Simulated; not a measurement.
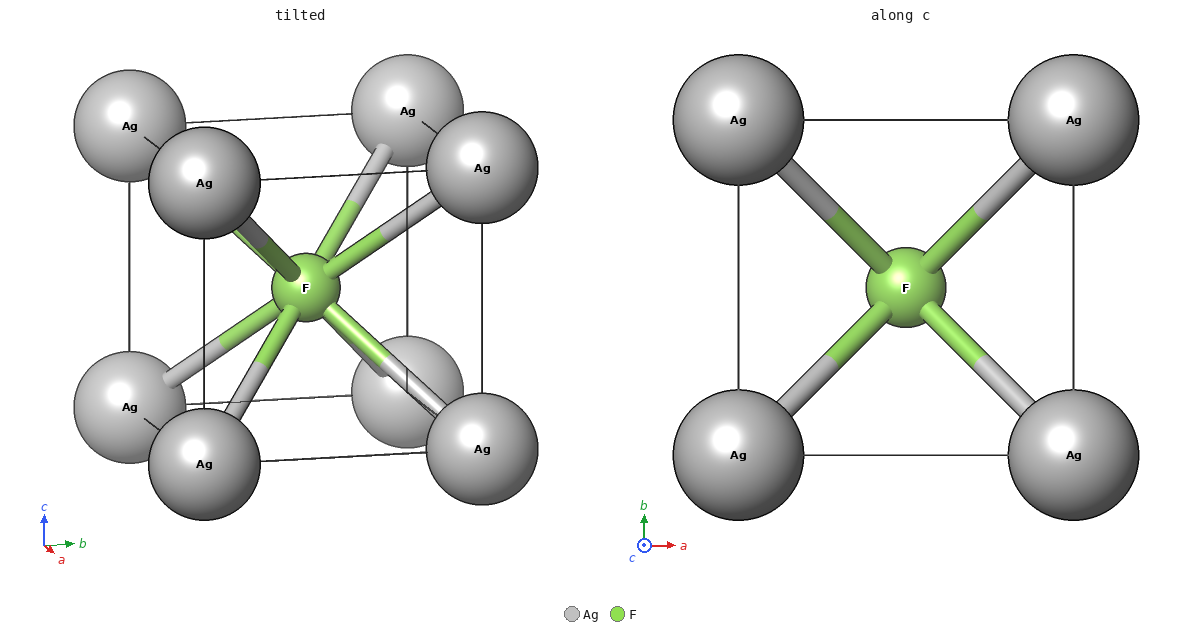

Crystal structure, ball-and-stick style, seen slightly off an axis and along the c axis. The box is the conventional unit cell; atoms on or close to its faces, edges and corners are drawn wherever they repeat. Cell: a = 3.04 Å, b = 3.04 Å, c = 3.04 Å, α = 90.00°, β = 90.00°, γ = 90.00°.

Source of the structure: a structure type filled with these elements by a generator (whether the compound takes this form wasn't checked). Earlier steps of the study may have refined or changed the cell and positions. It went into a calculation with the program.

Q: Describe the crystal.

A: The material is AgF. The atoms follow space group Pm-3m (No. 221); the Bravais lattice is primitive cubic. Among the common structure types it is caesium chloride (CsCl, B2) type. Counting shared atoms by their share gives 1 Ag, 1 F, or 2 atoms. Ag sits among eight F in a cubic arrangement at about 2.6 Å. The coordination shell of F holds eight Ag in a cubic arrangement at about 2.6 Å. Some metal-metal contacts may not be counted. The bonds build a three-dimensional framework.

Method used: unnamed code, DFT PBE, scalar-relativistic, plane waves, PAW. It ran with an energy cutoff of 420 eV, an 18×18×18 sampling of the Brillouin zone, Gaussian smearing of 0.1 eV, no spin polarisation.

Q: Is it conducting or gapped at this level?

A: No gap: in this calculation bands cross the Fermi level.

Q: How are the electrons shared out in a Bader analysis?

A: Ag +0.70 e; F -0.70 e.

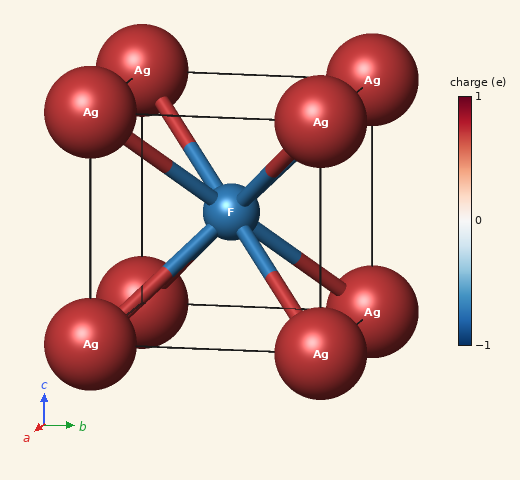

The atoms coloured by those charges. The run's cell of 2 atoms is drawn.

Q: Has the structure come to rest?

A: Yes. All forces vanish to within 0.01 eV/Å. The pressure is 0.0 GPa, close to zero.

Run time: the PBE single point behind this (2 atoms in its input) took 12 s (wall time) on one thread of Intel Xeon 6975P-C (Granite Rapids), with a peak memory of 0.44 GiB. Command: `dft run input.yaml --threads 1 --pin off --max-ram 3072MiB --backend cpu --events-out ev --progress --plain --runs-dir out`. The host was shared with other jobs. The program was a development build.
